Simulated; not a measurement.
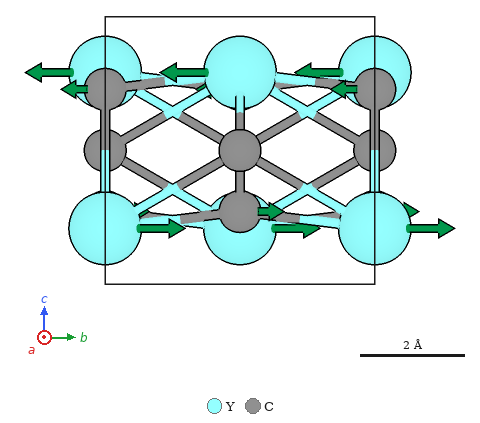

The lowest optical mode of a crystal of Y2C3 (a generated structure), space group C2/m (No. 12), at the zone centre. Displacements are drawn as green arrows; their common scale and sign are arbitrary. The picture is a ball-and-stick view of the conventional cell (2 times the calculation's cell), seen along the a axis. Lengths and directions refer to the drawn axes.

Computed with DFT PBE, scalar-relativistic, plane waves, PAW. Set-up: plane-wave cutoff 420 eV; k-point mesh 10 × 10 × 8; occupations fermi dirac; smearing width 0.15 eV; no spin polarisation.

The frequencies depend somewhat on the k-mesh and the smearing.

Is this crystal at a minimum with respect to the drawn distortion?

Yes: this softest mode has a real frequency, and so have all others here. That speaks for this wave vector alone: the rest of the zone isn't judged here. This is the B_g mode at 145 cm⁻¹, the lowest optical level, Raman-active by symmetry. The C (2d) atoms stay at rest; all motion is along b; atoms of one kind move against one another, with no net shift of any sublattice; the kinetic energy is shared as Y 96 %, C 4 %.

The PBE phonon run behind this took 17 min of wall time on one thread of Arm Neoverse V2, with a peak memory of 1.6 GiB. Launch command: `dft run input.yaml --threads 1 --pin off --max-ram 2560MiB --backend cpu --events-out ev --progress --plain --runs-dir out`. The host was shared with other jobs. The program was a development build.
